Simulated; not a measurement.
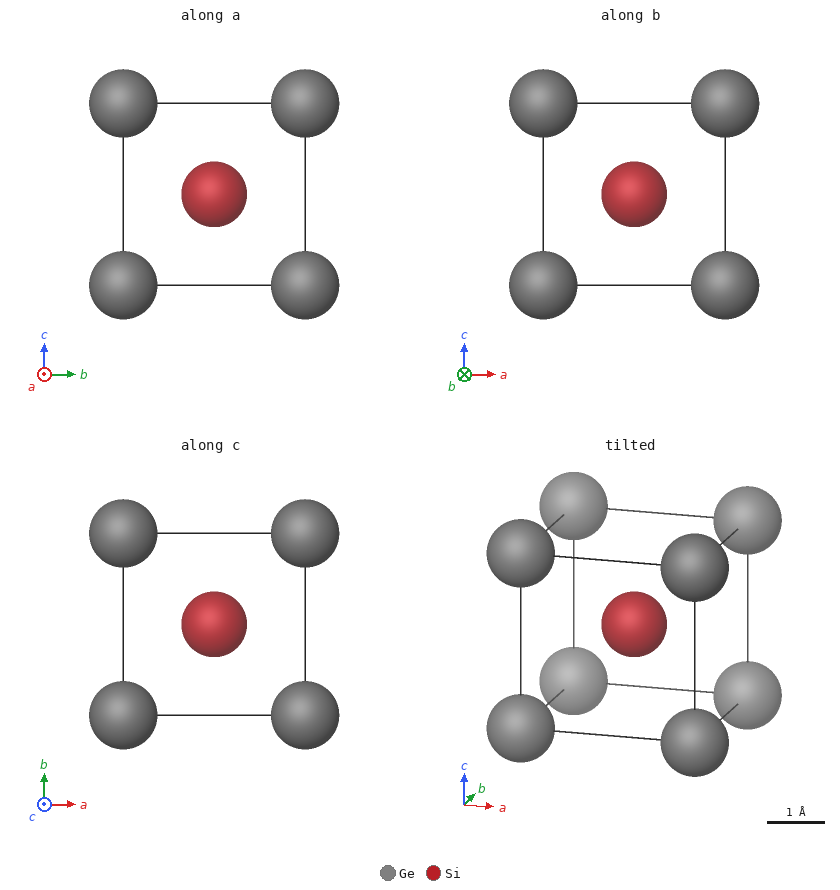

The image is a spheres-only drawing of a crystal, viewed along the a axis, along the b axis, along the c axis and slightly off an axis. Thin lines show the conventional unit cell, with boundary atoms drawn in all their periodic places.

Lattice parameters: a = 3.2102 Å, b = 3.2102 Å, c = 3.2102 Å, α = 90.000°, β = 90.000°, γ = 90.000°.

Q: Convert the drawing into a CIF in P1 with every atom of the cell.

A:
```cif
data_structure
_symmetry_space_group_name_H-M 'P 1'
_symmetry_Int_Tables_number 1
_cell_length_a 3.2102
_cell_length_b 3.2102
_cell_length_c 3.2102
_cell_angle_alpha 90.000
_cell_angle_beta 90.000
_cell_angle_gamma 90.000
_cell_volume 33.08
loop_
_atom_site_label
_atom_site_type_symbol
_atom_site_fract_x
_atom_site_fract_y
_atom_site_fract_z
_atom_site_occupancy
Ge1 Ge 0.0000 0.0000 0.0000 1
Si1 Si 0.5000 0.5000 0.5000 1
```

The cell started as a structure type filled with these elements by a generator (whether the compound takes this form wasn't checked). Earlier steps of the study, as a rule a relaxation of our own, may have changed the cell and positions, so they can lie some per cent off the listed ones. It was run through an electronic-structure code as a DFT input.

Run time: the PBE band structure behind this (2 atoms in its input) needed 1.4 s (wall time) on 2 threads of Arm Neoverse V1, with a peak memory of 0.29 GiB. Launch command: `dft run input.yaml --threads 2 --pin off --max-ram 2211MiB --backend cpu --events-out ev --progress --plain --runs-dir out`. The host was shared, so the time is rough. The program was a development build.
